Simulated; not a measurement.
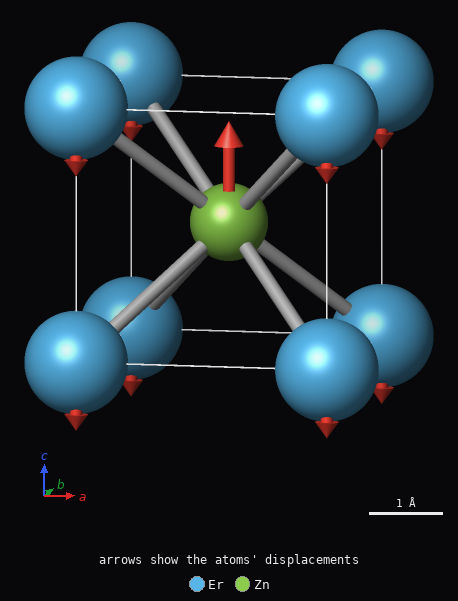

The lowest optical mode of solid ErZn (a generated structure), space group Pm-3m (No. 221), at the zone centre. The red arrows are the displacements of the atoms (eigenvector over the root of the mass), of arbitrary overall length and sign. A ball-and-stick model of the cell of the calculation, seen from a free direction.

All numbers below come from an electronic-structure code, DFT PBE, scalar-relativistic, plane waves, PAW; 4f electrons in the core of a trivalent norm-conserving potential. (plane-wave cutoff 770 eV; k-point mesh 16 × 16 × 16; occupations fermi dirac; smearing width 0.15 eV; no spin polarisation)

The frequencies depend somewhat on the k-mesh and the smearing.

Q: Is the structure stable against all modes at this point?

A: Yes: this softest mode has a real frequency, and so have all others here. That speaks for this wave vector alone: the rest of the zone isn't judged here. This is the T₁u mode (triply degenerate; one member of the set is drawn) at 135 cm⁻¹, the only optical level, infrared-active by symmetry. The Zn sublattice moves against the Er sublattice, along c; the kinetic energy is shared as Zn 72 %, Er 28 %. In this calculation the crystal has no gap, so free carriers would screen its infrared response.

The PBE phonon run behind this took 2.9 min of wall time on one thread of Arm Neoverse V1, with a peak memory of 1.8 GiB. The command was `dft run input.yaml --threads 1 --pin off --max-ram 2560MiB --backend cpu --events-out ev --progress --plain --runs-dir out`. The host was shared, and the program was a development build.
